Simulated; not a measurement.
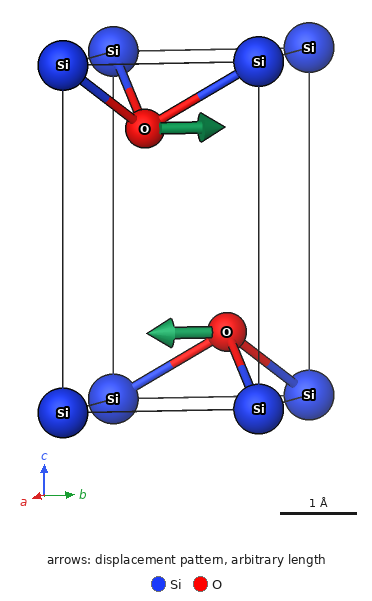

One vibrational mode of a crystal of SiO2 (a generated structure) at the zone centre. Displacements are drawn as green arrows; their common scale and sign are arbitrary. The picture is a ball-and-stick view of the cell of the calculation, seen from a free direction.

All numbers below come from DFT PBE+D3(BJ), scalar-relativistic, plane waves, PAW.

The input:
```yaml
crystal:
  lattice:
    - [2.6864556753, 0.0, 0.0]
    - [-1.3432278377, 2.3265388609, 0.0]
    - [0.0, 0.0, 4.6031815546]
  atoms:
    - { symbol: Si, position: [0.0, 0.0, 0.0] }
    - { symbol: O, position: [0.6666666667, 0.3333333333, 0.801085503] }
    - { symbol: O, position: [0.3333333333, 0.6666666667, 0.198914497] }
basis:
  ecutwfc: 420
kpoints:
  mp_grid: { grid: [12, 12, 6] }
hamiltonian:
  xc: pbe
  dispersion: d3bj
scf:
  occupations: { method: fixed }
output:
  eigenvalues: true
phonons:
  method: dfpt
  dielectric: true
  rigid_motions: translations
  eigenvectors: true
  qmesh: [3, 3, 2]
  temperatures: { t_max: 1000, t_step: 100 }
  qpath:
    path:
      - [[0.0, 0.0, 0.0], [0.5, 0.0, 0.0], [0.33333333, 0.33333333, 0.0], [0.0, 0.0, 0.0], [0.0, 0.0, 0.5], [0.5, 0.0, 0.5], [0.33333333, 0.33333333, 0.5], [0.0, 0.0, 0.5]]
      - [[0.5, 0.0, 0.5], [0.5, 0.0, 0.0]]
      - [[0.33333333, 0.33333333, 0.5], [0.33333333, 0.33333333, 0.0]]
    npoints: 8
```

Run as
```bash
dft run input.yaml --threads 1 --pin off --max-ram 2560MiB --backend cpu --events-out ev --progress --plain --runs-dir out
```

Frequencies are those without the non-analytic (LO–TO) term.

Q: Give the symmetry, activity and frequency of this mode.

A: This is the E_g mode (doubly degenerate; one member of the set is drawn) at 539 cm⁻¹, the lowest optical level, Raman-active by symmetry. The Si atoms stay at rest; atoms of one kind move against one another, with no net shift of their sublattice.

The PBE+D3(BJ) phonon run behind this took 2.5 min (wall time) on one thread of Intel Xeon 6975P-C (Granite Rapids), with a peak memory of 0.83 GiB. The host was shared, and the program was a development build.
